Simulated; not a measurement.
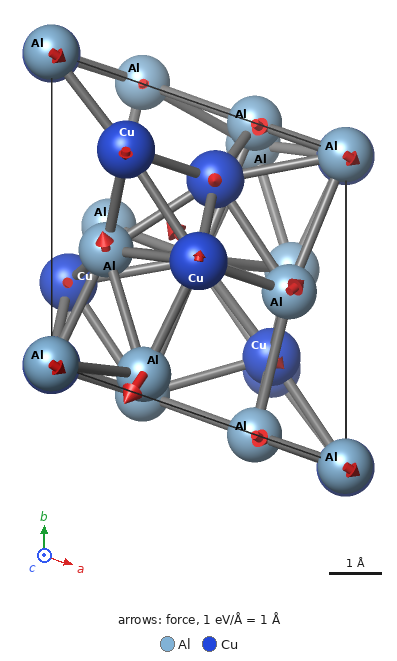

Starting geometry of crystalline Al$_{10}$Cu$_{7}$ (a generated structure, set up in P1) (coarse preliminary run) with the computed forces as red arrows. A ball-and-stick model of the cell of the calculation (origin shifted), seen along the c axis.

Case: 3 of 10 Cu atoms taken out at random.

Level of theory: DFT r2SCAN, scalar-relativistic, plane waves, PAW. Set-up: plane-wave cutoff 500 eV; k-point mesh 2 × 2 × 2; occupations gaussian; smearing width 0.1 eV; mesh shifted by (0.5, 0.5, 0.5); no spin polarisation; cell and atoms relaxed; force threshold 0.04 eV/Å; at most 50 steps.

Question: Is this structure relaxed? If not, where do the atoms go?

Answer: It isn't relaxed: the largest force vector, on an Al atom, is 1.05 eV/Å. The final displacements follow the starting forces only in part (cosine between the two patterns 0.70). The largest move relative to the cell is that of an Al atom, 0.29 Å along [−3 3 −1]. By element the largest moves are Al 0.29 Å, Cu 0.12 Å. Cell: a 6.321 → 6.191 Å (−2.1 %), b 6.331 → 6.193 Å (−2.2 %), c 7.965 → 7.862 Å (−1.3 %), α 107.6° → 108.4°, β 107.4° → 107.1°, γ 102.0° → 100.6°. Volume −4.9 %. Among the contacts that change: Al–Al 3.071 → 2.848 Å, Al–Cu 2.746 → 2.551 Å, Al–Al 2.892 → 2.706 Å, Al–Al 2.882 → 3.050 Å. The space group stays P1 (No. 1). After 5 accepted moves (6 points after the start) the energy has fallen by 40.3 meV per atom. Largest force component: 0.76 eV/Å at the start, 0.0062 eV/Å at the end. The pressure goes from −4.34 to −0.01 GPa. The SCF was repeated once at an unchanged geometry on a basis and grid sized afresh for the cell, which shifted the energy by 0.1 meV per atom at most. The run took 2 min on 4 threads of Intel(R) Xeon(R) Platinum 8488C (Sapphire Rapids), on a shared host, peak memory 1.3 GiB.

Limits of the set-up: the k-point mesh is coarse for a cell with partly filled bands.
